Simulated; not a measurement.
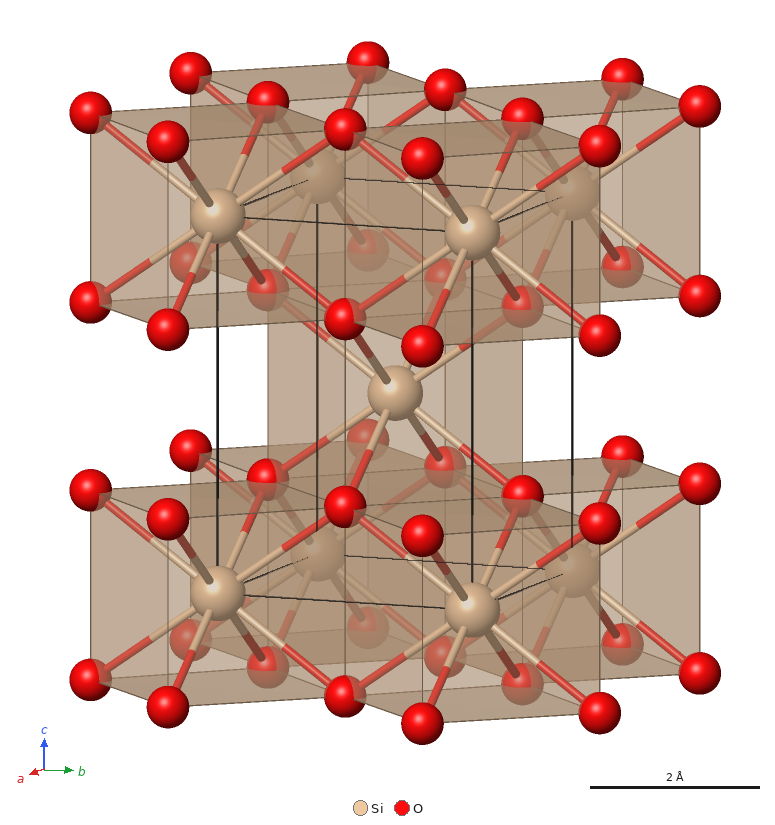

The figure gives a polyhedral picture of the atoms, viewed slightly off an axis. The conventional unit cell is outlined; an atom on or near a face, edge or corner is repeated at each equivalent position. Some atoms of the next cells are drawn as well.

SiO₂, space group Immm (No. 71), a = 3.151 Å, b = 3.253 Å, c = 4.528 Å, α = 90.00°, β = 90.00°, γ = 90.00°. The cell started as a structure type filled with these elements by a generator (whether the compound takes this form wasn't checked). The cell was then strained or its atoms displaced on purpose. The program was used for an electronic-structure calculation on it.

This one geometry was computed with an electronic-structure code (DFT, plane waves, PAW) at three levels of theory: PBE, r2SCAN and HSE06. It was relaxed with r2SCAN and then strained.

> Which level gives the highest pressure at this volume, and what does that say about its equilibrium volume?

Highest: PBE (10.2 GPa), which points to the largest equilibrium volume. Lowest, with the smallest volume: HSE06 (-3.9 GPa). Levels within 0.5 GPa of each other can't be told apart.

> How does the band gap change with the level of theory?

PBE: a gap of 2.11 eV, direct; r2SCAN: a gap of 2.74 eV, indirect, though the smallest direct gap is only 2 meV larger; HSE06: a gap of 3.62 eV, indirect, though the smallest direct gap is only 1 meV larger.

> Collect the results in a table.

| level | cutoff (eV) | k-mesh of the run's cell | gap (eV) | pressure (GPa) |
| --- | --- | --- | --- | --- |
| PBE | 420 | 10×10×10 | 2.11 | 10.2 |
| r2SCAN | 500 | 10×10×10 | 2.74 | 0.3 |
| HSE06 | 420 | 6×6×6 | 3.62 | -3.9 |

Gaps are taken on the k-mesh, the band path or extra points of each run.

Wall time of the runs with 3 atoms in the input: PBE single point, 1.3 s; r2SCAN single point, 2.4 s; HSE06 single point, 19 s. They ran on 4 threads (processor not recorded). This isn't a like-for-like benchmark. The program was a development build.
